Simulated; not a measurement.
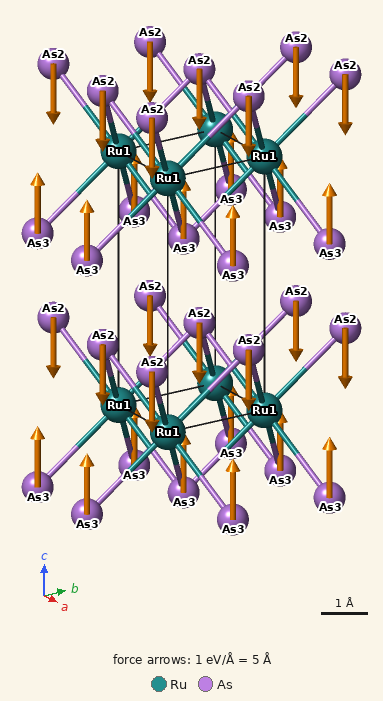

A changed version of a crystal of As2Ru (built on the CdI2 type), with the computed forces as orange arrows. Besides, the cell is strained by +2.0 % along c and none across it (volume +2.0 %). Style: ball-and-stick. Shown: the cell of the calculation, slightly off an axis.

The calculation used DFT PBE, scalar-relativistic, plane waves, PAW. Settings: plane-wave cutoff 420 eV; k-point mesh 12 × 12 × 6; occupations gaussian; smearing width 0.05 eV; no spin polarisation.

**Where do the forces point?**

The atoms keep their fractional coordinates. No relaxation follows. It costs 4.7 meV per atom. Pressure: 0.0 GPa before, −2.9 GPa after. The principal stresses (compression positive) are −4.2 GPa along c and −2.3 GPa across it. The largest forces, 0.27 eV/Å, act on As2 and As3; on As3 it points along +c. It is metallic before and after. Among the bonded contacts that change: As–Ru 2.523 → 2.546 Å. The space group stays P-3m1 (No. 164).

Wall times with 3 atoms in the input: PBE single point, 2.7 s; PBE cell relaxation, 22 s. They ran on 2 threads of Arm Neoverse V2. The times give a sense of scale, and aren't a controlled comparison. The hosts were shared, and the program was a development build.
